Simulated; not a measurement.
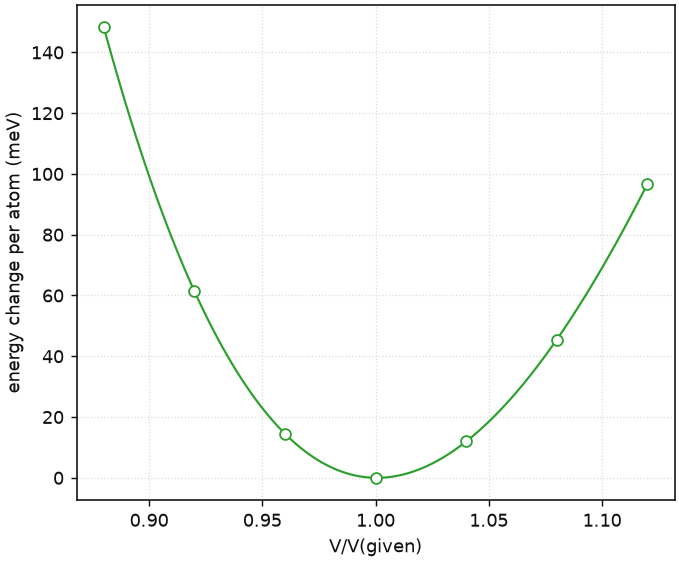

The figure shows the energy change per atom against V/V(given).

Computed with an electronic-structure code: plane-wave DFT, scalar-relativistic PAW made under PBE with cores redone for the functional, no dispersion; the given relaxed cell is scaled uniformly, energy at zero smearing counts from the unscaled cell, pressure at the given Fermi-Dirac smearing is positive in compression. Level: LDA, no spin polarisation.

**For which of these solids was it computed?**
A. Y, Fd-3m (No. 227), 36.9 Å³/atom
B. Cr, Pm-3m (No. 221), 11.9 Å³/atom
C. Ru, Fm-3m (No. 225), 13.2 Å³/atom

B, Cr: energy change per atom from 0 meV to 148 meV, V0 11.89 Å³/atom, B0 221 GPa. The others give: Ru, energy change per atom from 0 meV to 267 meV, V0 13.14 Å³/atom, B0 360 GPa; Y, energy change per atom from 0.00 meV to 23.35 meV, V0 36.67 Å³/atom, B0 11.6 GPa.

For Cr, limits of the calculation: held non-magnetic: a magnetic state may lie lower.

Cost: 21 timed runs behind this needed 0.69 to 2 s of wall time each (median 0.86 s), on 2 threads of various Arm Neoverse and Intel Xeon processors. The hosts were shared, and the program was a development build.
